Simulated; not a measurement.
**Mending a single-point calculation on Ge**

System: Ge (6 atoms in the cell).
Method of run A: DFT, PBE, plane waves, PAW, no spin polarisation.

The structure was built on a prototype by a generator; it need not be a known phase. Some settings of this run were made unusual or wrong on purpose. Text and figures count atoms from 1; the logs count them from 0 in places.

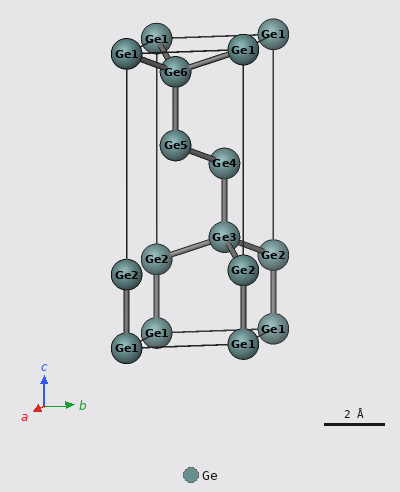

Fig. 1: The structure as given in the input (ball-and-stick view of the cell of the calculation, seen slightly off an axis; atoms are numbered from 1 in the order of the input). Near neighbours in the crystal (not all of them lie inside the picture): Ge has 4 Ge at 2.49 to 2.50 Å.

## Input, run A
```yaml
crystal:
  lattice:
    - [4.0743136095, 0.0, 0.0]
    - [-2.0371568048, 3.5284590888, 0.0]
    - [0.0, 0.0, 9.9767757031]
  atoms:
    - { symbol: Ge, position: [0.0, 0.0, -4.25041e-05] }
    - { symbol: Ge, position: [0.0, 0.0, 0.2500425041] }
    - { symbol: Ge, position: [0.3333333333, 0.6666666667, 0.3332908293] }
    - { symbol: Ge, position: [0.3333333333, 0.6666666667, 0.5833758374] }
    - { symbol: Ge, position: [0.6666666667, 0.3333333333, 0.6666241626] }
    - { symbol: Ge, position: [0.6666666667, 0.3333333333, 0.9167091707] }
basis:
  ecutwfc: 420
kpoints:
  mp_grid: { grid: [1, 1, 1] }
hamiltonian:
  xc: pbe
scf:
  occupations: { method: gaussian, width: 0.1 }
  max_iter: 75
output:
  forces: true
  eigenvalues: true
  stress: true
```

Command:
```bash
dft run input.yaml --threads 1 --pin off --max-ram 2560MiB --backend cpu --events-out ev --progress --plain --runs-dir out
```

Hardware: 1 thread of AMD EPYC (Zen 3), 189 GiB of memory available, shared host.

## Output, shortened to warnings, some set-up lines, iterations and results (run A)
```
Basis set: ecut = 420 eV, 2793 PW (Γ), exchange–correlation on 60×60×144 points (8 copies of the dense FFT grid, shifted against one another)
Symmetry: 36 space group operations
k-points: 1
Initial density: superposition of atomic densities (neutral atoms: chi_scale 0, normalization atom), corrected by the library's trained network
[...]
SCF iter   1: F=—  HF=-25741.779709 eV  |F-HF|=—  |Δ(HF+E_count)|=         —  Δρ=3.12e-2  dr2=1.87e0  ethr=1.77e-3  ⟨swp⟩=6.0  Hψ=172  notcnv=0
SCF iter   2: F=—  HF=-25741.696639 eV  |F-HF|=—  |Δ(HF+E_count)|=   8.31e-2  Δρ=3.43e-2  dr2=2.27e0  ethr=1.77e-3  ⟨swp⟩=3.0  Hψ=110  notcnv=0  defer=2
SCF iter   3: F=—  HF=-25741.579986 eV  |F-HF|=—  |Δ(HF+E_count)|=   1.17e-1  Δρ=2.16e-2  dr2=1.30e0  ethr=1.77e-3  ⟨swp⟩=4.0  Hψ=101  notcnv=0  defer=2
SCF iter   4: F=—  HF=-25741.405831 eV  |F-HF|=—  |Δ(HF+E_count)|=   1.74e-1  Δρ=1.04e-2  dr2=2.01e-1  ethr=1.55e-3  ⟨swp⟩=2.0  Hψ=63  notcnv=0  defer=2
SCF iter   5: F=—  HF=-25741.395440 eV  |F-HF|=—  |Δ(HF+E_count)|=   1.04e-2  Δρ=3.45e-3  dr2=2.27e-2  ethr=2.39e-4  ⟨swp⟩=1.0  Hψ=49  notcnv=0  defer=2
SCF iter   6: F=—  HF=-25741.399025 eV  |F-HF|=—  |Δ(HF+E_count)|=   3.58e-3  Δρ=1.17e-3  dr2=3.07e-3  ethr=2.71e-5  ⟨swp⟩=3.0  Hψ=107  notcnv=0  defer=2
SCF iter   7: F=—  HF=-25741.399050 eV  |F-HF|=—  |Δ(HF+E_count)|=   2.47e-5  Δρ=3.34e-4  dr2=2.01e-4  ethr=3.65e-6  ⟨swp⟩=2.0  Hψ=93  notcnv=0  defer=2
SCF iter   8: F=—  HF=-25741.399286 eV  |F-HF|=—  |Δ(HF+E_count)|=   2.37e-4  Δρ=2.47e-4  dr2=9.81e-5  ethr=2.39e-7  ⟨swp⟩=2.0  Hψ=64  notcnv=0  defer=2
SCF iter   9: F=—  HF=-25741.399343 eV  |F-HF|=—  |Δ(HF+E_count)|=   5.68e-5  Δρ=1.04e-4  dr2=2.53e-5  ethr=1.17e-7  ⟨swp⟩=2.0  Hψ=51  notcnv=0  defer=2
SCF iter  10: F=—  HF=-25741.399342 eV  |F-HF|=—  |Δ(HF+E_count)|=   1.39e-6  Δρ=2.99e-5  dr2=1.82e-6  ethr=3.01e-8  ⟨swp⟩=1.0  Hψ=49  notcnv=0  defer=2
SCF iter  11: F=-25741.399342 eV  HF=-25741.399342 eV  |F-HF|=7.76e-9  |Δ(HF+E_count)|=   9.72e-8  Δρ=3.11e-6  dr2=1.88e-8  ethr=1.19e-10  ⟨swp⟩=8.0  Hψ=227  notcnv=0
SCF 1 converged in 11 iterations: F = -25741.399342 eV  dr2 = 1.88e-8
SCF converged after 11 iterations
Free energy (F): -25741.399342 eV
Harris-Foulkes:  -25741.399342 eV  (|F-HF|=7.76e-9)
Internal energy: -25741.169948 eV  (E = F + TS)
E sigma→0 (E₀):  -25741.284645 eV
Entropy (-TS):   -0.229393 eV (-38.232 meV/atom)
Fermi energy:    8.369608 eV
--- Per-component energies (eV) ---
  E_band       = -845.420780
  E_kinetic    = 709.472032
  E_local      = -15139.977370  (includes V_loc(G=0)·N_el)
  E_nonlocal   = 2511.205976
  E_hartree    = 6667.033914
  E_xc         = -460.878758
  E_vxc        = -396.310514  (∫ρ·V_xc dr)
  E_paw        = -12111.458937  (= ΣΔE_a)
  E_vpaw       = -1863.887142  (= ΣTr[D̂ρ^β])
  E_aug_tail   = 0.002343  (compensation charges beyond the density's cutoff)
  E_ewald      = -7916.569147
  E_smearing   = -0.229393  (= −TS)
  E_closure    = 0.000000  (closes the sum)
  Σ components = -25741.399342   (vs F -25741.399342, Δ=0.00e0)
--- Forces (eV/Å), atoms counted from 1 ---
  atom   1  Ge     0.00000000     0.00000000     0.97730188
  atom   2  Ge    -0.00000000    -0.00000000    -0.97730188
  atom   3  Ge     0.00000000     0.00000000     0.97730188
  atom   4  Ge    -0.00000000    -0.00000000    -0.97730188
  atom   5  Ge     0.00000000     0.00000000     0.97730188
  atom   6  Ge    -0.00000000    -0.00000000    -0.97730188
  max |Σ_I F_I| component: 4.44e-16 eV/Å
--- Stress (GPa, compression-positive) ---
       54.690898       0.000000       0.000000
        0.000000      54.690898       0.000000
        0.000000       0.000000      15.074955
  P = ⅓ Tr σ = 41.4856 GPa (414.856 kbar)
```

### What should be changed in this input?

This input holds a deliberate fault: one k-point for a small cell (`kpoints.mp_grid.grid`). One point cannot sample the zone of a small cell. The run converged all the same; its numbers are those of the faulty input and shouldn't be used.

A run of the same system that converges differs from this input as follows (lines with − go, lines with + come):
```diff
-  mp_grid: { grid: [1, 1, 1] }
+  mp_grid: { grid: [21, 21, 12] }
-  max_iter: 75
```

## Output, shortened to warnings, some set-up lines, iterations and results (run B)
```
Basis set: ecut = 420 eV, 2793 PW (Γ), exchange–correlation on 60×60×144 points (8 copies of the dense FFT grid, shifted against one another)
Symmetry: 36 space group operations
k-points: 521 of 5292
Initial density: superposition of atomic densities (neutral atoms: chi_scale 0, normalization atom), corrected by the library's trained network
[...]
SCF iter   1: F=—  HF=-25769.906667 eV  |F-HF|=—  |Δ(HF+E_count)|=         —  Δρ=1.60e-3  dr2=4.56e-3  ethr=1.77e-3  ⟨swp⟩=6.5  Hψ=92785  notcnv=0  defer=12
SCF iter   2: F=—  HF=-25769.904898 eV  |F-HF|=—  |Δ(HF+E_count)|=   1.77e-3  Δρ=1.25e-3  dr2=2.88e-3  ethr=5.43e-6  ⟨swp⟩=2.0  Hψ=47245  notcnv=0  defer=20
SCF iter   3: F=—  HF=-25769.904805 eV  |F-HF|=—  |Δ(HF+E_count)|=   9.26e-5  Δρ=7.19e-4  dr2=1.36e-3  ethr=3.43e-6  ⟨swp⟩=2.2  Hψ=39927  notcnv=0  defer=20
SCF iter   4: F=—  HF=-25769.905281 eV  |F-HF|=—  |Δ(HF+E_count)|=   4.75e-4  Δρ=4.29e-4  dr2=1.23e-4  ethr=1.61e-6  ⟨swp⟩=3.0  Hψ=46932  notcnv=0  defer=20
SCF iter   5: F=—  HF=-25769.905279 eV  |F-HF|=—  |Δ(HF+E_count)|=   1.43e-6  Δρ=6.98e-5  dr2=1.04e-5  ethr=1.46e-7  ⟨swp⟩=2.0  Hψ=46800  notcnv=0  defer=20
SCF iter   6: F=—  HF=-25769.905344 eV  |F-HF|=—  |Δ(HF+E_count)|=   6.52e-5  Δρ=3.30e-5  dr2=6.33e-7  ethr=1.23e-8  ⟨swp⟩=3.0  Hψ=46838  notcnv=0  defer=20
SCF iter   7: F=—  HF=-25769.905345 eV  |F-HF|=—  |Δ(HF+E_count)|=   3.33e-7  Δρ=1.39e-5  dr2=1.20e-7  ethr=7.54e-10  ⟨swp⟩=2.0  Hψ=46738  notcnv=0  defer=20
SCF iter   8: F=-25769.905345 eV  HF=-25769.905345 eV  |F-HF|=2.15e-8  |Δ(HF+E_count)|=   3.78e-8  Δρ=3.84e-6  dr2=8.93e-9  ethr=1.19e-10  ⟨swp⟩=8.1  Hψ=95346  notcnv=0
SCF 1 converged in 8 iterations: F = -25769.905345 eV  dr2 = 8.93e-9
SCF converged after 8 iterations
Free energy (F): -25769.905345 eV
Harris-Foulkes:  -25769.905345 eV  (|F-HF|=2.15e-8)
Internal energy: -25769.904739 eV  (E = F + TS)
E sigma→0 (E₀):  -25769.905042 eV
Entropy (-TS):   -0.000606 eV (-0.101 meV/atom)
Fermi energy:    7.891524 eV
--- Per-component energies (eV) ---
  E_band       = -946.697505
  E_kinetic    = 665.151765
  E_local      = -15055.459127  (includes V_loc(G=0)·N_el)
  E_nonlocal   = 2509.087837
  E_hartree    = 6597.408328
  E_xc         = -451.760862
  E_vxc        = -385.374732  (∫ρ·V_xc dr)
  E_paw        = -12117.765880  (= ΣΔE_a)
  E_vpaw       = -1874.936048  (= ΣTr[D̂ρ^β])
  E_aug_tail   = 0.002348  (compensation charges beyond the density's cutoff)
  E_ewald      = -7916.569147
  E_smearing   = -0.000606  (= −TS)
  E_closure    = -0.000000  (closes the sum)
  Σ components = -25769.905345   (vs F -25769.905345, Δ=0.00e0)
--- Forces (eV/Å), atoms counted from 1 ---
  atom   1  Ge    -0.00000000     0.00000000     0.00552324
  atom   2  Ge     0.00000000    -0.00000000    -0.00552324
  atom   3  Ge    -0.00000000     0.00000000     0.00552324
  atom   4  Ge     0.00000000    -0.00000000    -0.00552324
  atom   5  Ge     0.00000000     0.00000000     0.00552324
  atom   6  Ge     0.00000000    -0.00000000    -0.00552324
  max |Σ_I F_I| component: 2.47e-17 eV/Å
--- Stress (GPa, compression-positive) ---
       -0.008908       0.000000      -0.000000
        0.000000      -0.008908      -0.000000
       -0.000000      -0.000000      -0.002334
  P = ⅓ Tr σ = -0.0067 GPa (-0.067 kbar)
```

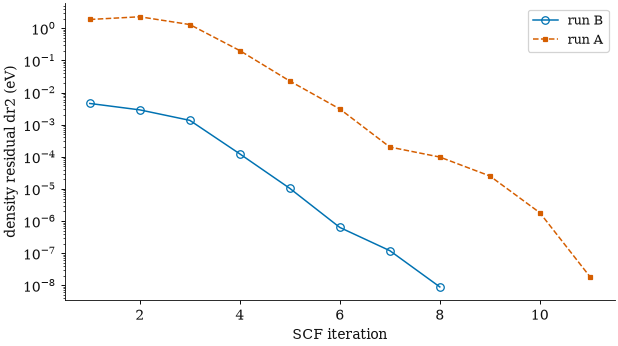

Fig. 2: Convergence of the two runs: density residual dr2 against the SCF iteration. Run B takes 8 iterations in all, and run A takes 11.

## The two runs side by side

```csv
quantity,run A,run B
outcome,converged,converged
free energy per atom (eV),−4290.2332,−4294.9842
"energy per atom, smearing taken to zero (eV)",−4290.2141,−4294.9842
gap on the mesh (eV),0.00,0.00
pressure (GPa),41.49,−0.01
largest force (eV/Å),0.977,0.006
SCF iterations,11,8
irreducible k-points,1,521
plane waves at Γ,2793,2793
wall time (shared host),3 s,7.1 min
```

The free energy of run B is 4751.0 meV per atom lower, which comes mainly from the change of mesh; a solver setting shouldn't move a converged energy. The pressure goes from 41.49 to −0.01 GPa. The largest force goes from 0.977 to 0.006 eV/Å. The SCF takes 8 iterations against 11. The irreducible k-points go from 1 to 521. On the same kind of shared host run B took about 140 times as long.
